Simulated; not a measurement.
System: CaSe (wurtzite type before relaxing), space group P6_3/mmc, 4 atoms in the cell, relaxed with r2SCAN; a = 5.006 Å, c = 5.876 Å (hexagonal axes). Starting point: PBE, built-in PAW set, no spin polarisation, no spin-orbit coupling, 6×6×2 k mesh, 420 eV cutoff, fixed occupations. Many-body step: G0W0 with empty bands 207, screening cutoff 80 eV and frequency treatment contour deformation.

In PBE the smallest gap over these k points is 2.44 eV, with direct gaps of 2.57 eV at Γ, 3.00 eV at K and 3.54 eV at M.

Question: What does G0W0 give?

Answer: Over the k points that were corrected, the smallest gap goes from 2.44 eV in PBE (Γ to K) to 3.61 eV in G0W0 (direct at Γ), a change of +1.17 eV (+48 %). Counted from the valence top, the lowest empty level moves by +1.04 eV at Γ, +1.74 eV at K and +1.90 eV at M; over the 10 points that were corrected the shifts run from +1.04 to +2.00 eV: a spread of 0.96 eV on a mean of 1.66 eV, so one scissor shift doesn't describe this level. Only two empty levels a point were corrected, so a higher one could drop under them. At M two empty levels change order: the one that is lowest in PBE moves by +1.98 eV. The top filled level also moves against the valence top, by −0.08 eV at K. The quasiparticle weight (renormalisation factor) lies between 0.76 and 0.81 for the top filled and first empty levels.

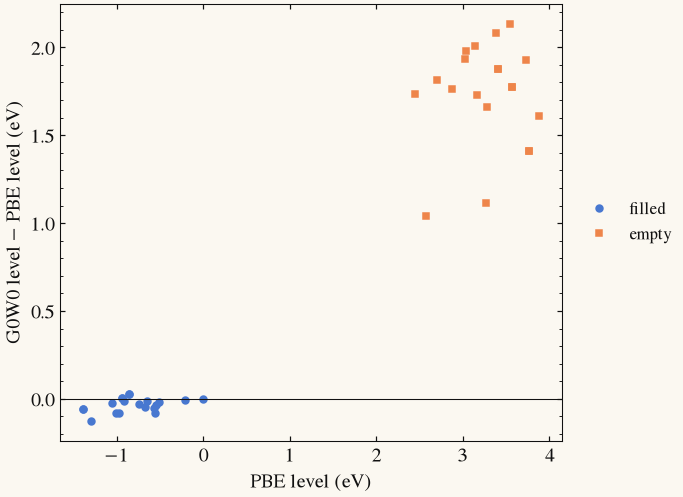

Change of each level from PBE to G0W0 against its PBE energy, both sets counted from their own valence top.

```
k point  PBE direct gap (eV)  G0W0 direct gap (eV)
      Γ                 2.57                  3.61
      K                 3.00                  4.82
      M                 3.54                  5.46
```

The k mesh is coarse (spacing up to 0.53 Å⁻¹), so the values aren't converged. Spin-orbit coupling is left out, which matters for Se. The usual form of CaSe is rocksalt. Bands, cutoffs and mesh are finite, so these values aren't at the basis limit.

Cost: the run behind this (4 atoms in its input) took 74 s of wall time on 2 threads (processor not recorded). The command was `dft run input.yaml --threads 2 --pin off --max-ram 3686MiB --backend cpu --events-out ev --progress --plain --runs-dir out`. The program was a development build.
